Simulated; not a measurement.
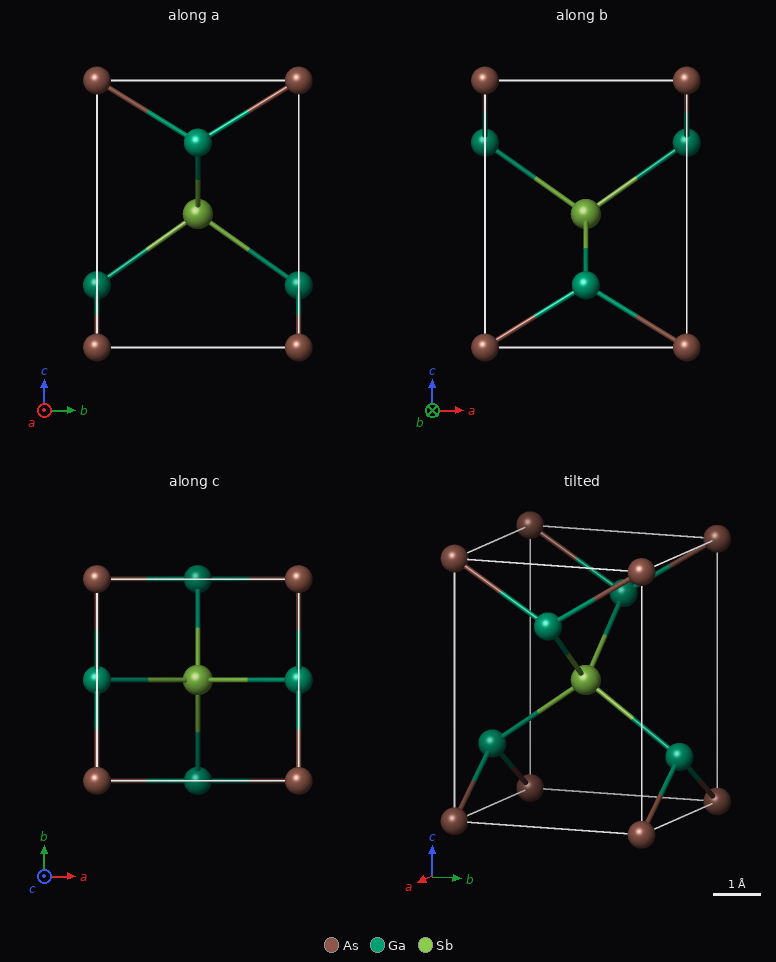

A ball-and-stick rendering, viewed along the a axis, along the b axis, along the c axis and slightly off an axis. Thin lines show the conventional unit cell, with boundary atoms drawn in all their periodic places.

Lattice parameters: a = 4.3216 Å, b = 4.3216 Å, c = 5.7191 Å, α = 90.000°, β = 90.000°, γ = 90.000°.

Convert the drawing into a CIF in P1 with every atom of the cell, with free fractional coordinates to two decimals.

Answer.
```cif
data_structure
_symmetry_space_group_name_H-M 'P 1'
_symmetry_Int_Tables_number 1
_cell_length_a 4.3216
_cell_length_b 4.3216
_cell_length_c 5.7191
_cell_angle_alpha 90.000
_cell_angle_beta 90.000
_cell_angle_gamma 90.000
_cell_volume 106.81
loop_
_atom_site_label
_atom_site_type_symbol
_atom_site_fract_x
_atom_site_fract_y
_atom_site_fract_z
_atom_site_occupancy
As1 As 0.00 0.00 0.00 1
Ga1 Ga 0.00 0.50 0.77 1
Sb1 Sb 0.50 0.50 0.50 1
Ga2 Ga 0.50 0.00 0.23 1
```

The structure comes from a structure type filled with these elements by a generator (whether the compound takes this form wasn't checked). The cell was then strained or its atoms displaced on purpose. It was the input of a calculation with the program.

The PBE single point behind this (4 atoms in its input) took 4.2 s of wall time on 4 threads (processor not recorded). The command was `dft run input.yaml --threads 4 --pin off --max-ram 3686MiB --backend cpu --events-out ev --progress --plain --runs-dir out`. The program was a development build.
